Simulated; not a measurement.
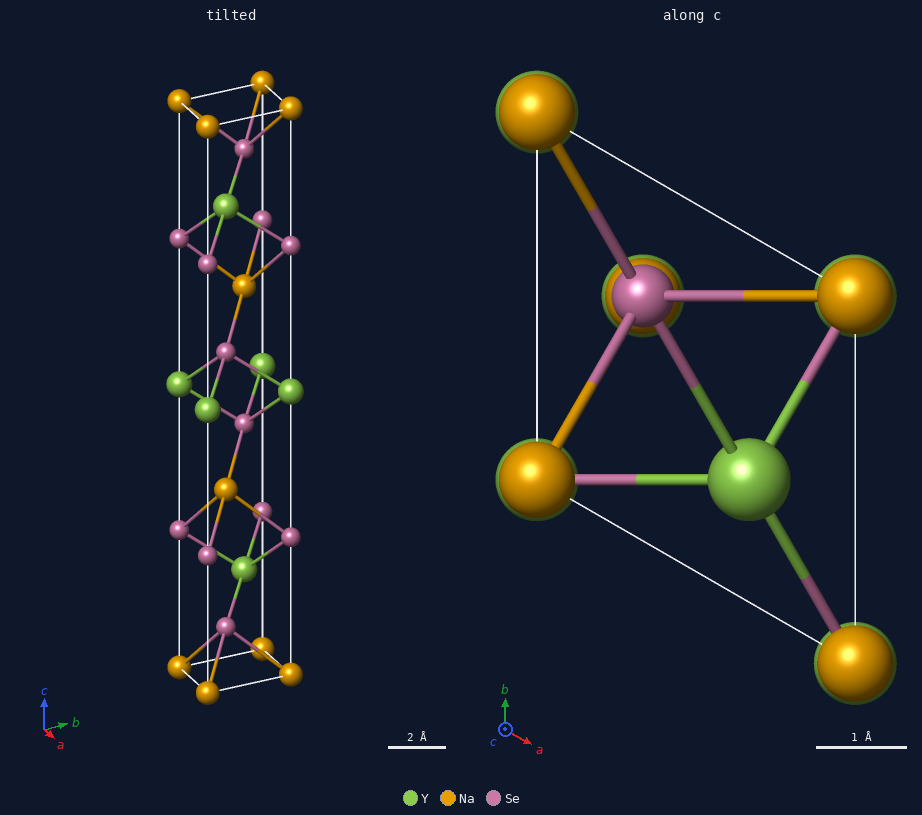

Structure drawing (ball-and-stick), viewed slightly off an axis and along the c axis. The wireframe shows the conventional unit cell. Cell: a = 4.11 Å, b = 4.11 Å, c = 20.61 Å, α = 90.00°, β = 90.00°, γ = 120.00°.

The structure is a generated cell, made by putting these elements into a known structure type (the compound may or may not exist in this form); no relaxation was done. A calculation with the program used it as input.

In words:

The structure is one of NaYSe$_{2}$. The structure has R-3m (No. 166) symmetry and a rhombohedral (trigonal R) lattice. Prototype: α-NaFeO₂ type. Cell content 3 Na, 3 Y, 6 Se; Z = 3. Y is linked to six Se in an octahedral arrangement at about 2.8 Å. Each Na has six Se in an octahedral arrangement at about 3.0 Å. The neighbours of Se are three Y and three Na in a distorted octahedral arrangement (about 2.8 Å to Y, 3.0 Å to Na). With all bonds counted the structure is a three-dimensional framework. Leaving out the bonds to Na, what remains is YSe2 layers parallel to (001).

The calculation used an electronic-structure code, DFT, PAW plane waves, PBE, with 420 eV cutoff, k-points about 0.26 Å⁻¹ apart, Fermi-Dirac smearing of 0.035 eV, no spin polarisation.

Metal or not?

A semiconductor at this level, with a gap of 1.93 eV on the k-mesh.

Give the Bader charge of each element.

Na +0.84 e; Y +1.87 e; Se -1.36 e.

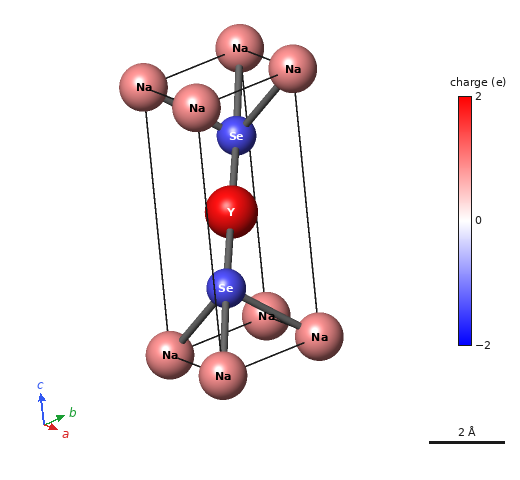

The atoms coloured by those charges. The run's cell of 4 atoms is drawn, so axes and origin can differ from the first picture.

Does this geometry sit at a stationary point of the energy?

No. The largest force is 0.31 eV/Å, on Se. The pressure is 2.2 GPa, so the cell would expand.

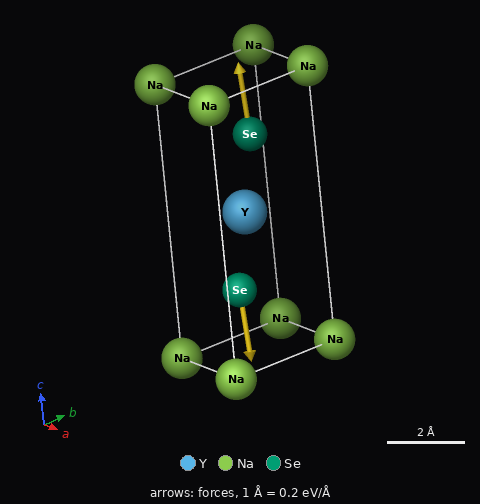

The forces as arrows. The run's cell of 4 atoms is drawn, so axes and origin can differ from the first picture.

Cost: the run behind this (4 atoms in its input) needed 27 s of wall time on one thread (processor not recorded). The program was a development build.
